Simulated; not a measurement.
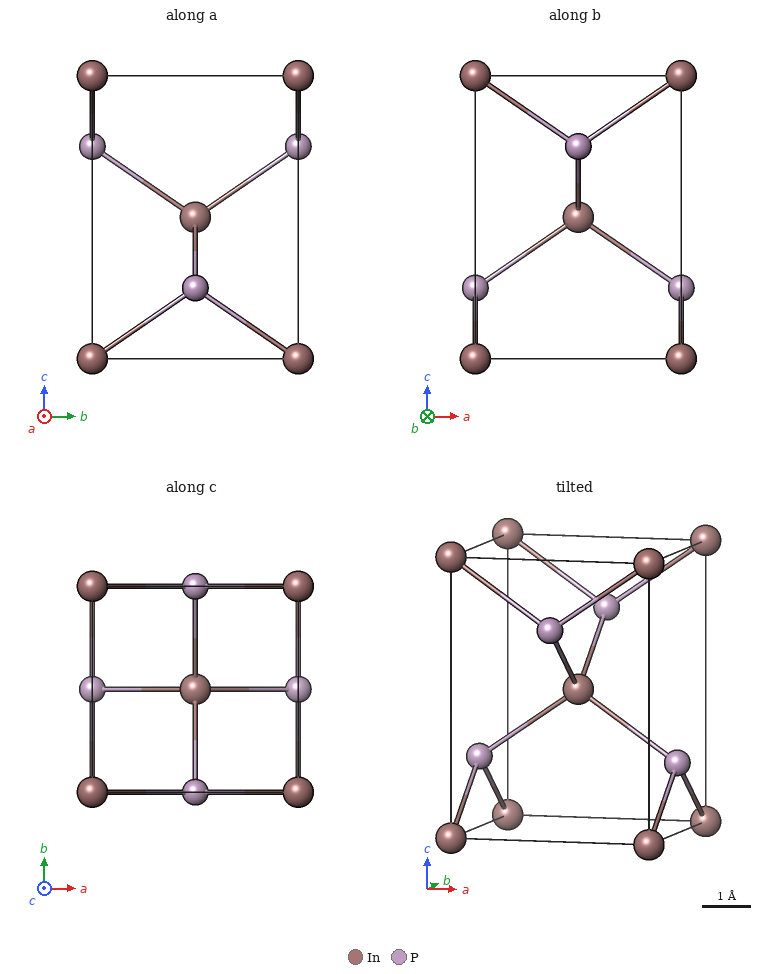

Structure drawing (ball-and-stick), viewed along the a axis, along the b axis, along the c axis and slightly off an axis. One conventional unit cell is framed, with atoms on its boundary repeated.

Lattice parameters: a = 4.2972 Å, b = 4.2972 Å, c = 5.9076 Å, α = 90.000°, β = 90.000°, γ = 90.000°.

### From the views, write a CIF in P1 with every atom of the cell.

```cif
data_structure
_symmetry_space_group_name_H-M 'P 1'
_symmetry_Int_Tables_number 1
_cell_length_a 4.2972
_cell_length_b 4.2972
_cell_length_c 5.9076
_cell_angle_alpha 90.000
_cell_angle_beta 90.000
_cell_angle_gamma 90.000
_cell_volume 109.09
loop_
_atom_site_label
_atom_site_type_symbol
_atom_site_fract_x
_atom_site_fract_y
_atom_site_fract_z
_atom_site_occupancy
In1 In 0.0000 0.0000 0.0000 1
P1 P 0.0000 0.5000 0.2500 1
In2 In 0.5000 0.5000 0.5000 1
P2 P 0.5000 0.0000 0.7500 1
```

Origin of the cell: a structure type filled with these elements by a generator (whether the compound takes this form wasn't checked). The cell was then strained or its atoms displaced on purpose. The program was used for an electronic-structure calculation on it.

Timing: the PBE single point behind this (2 atoms in its input) took 1.7 s (wall time) on 4 threads (processor not recorded). The program was a development build.
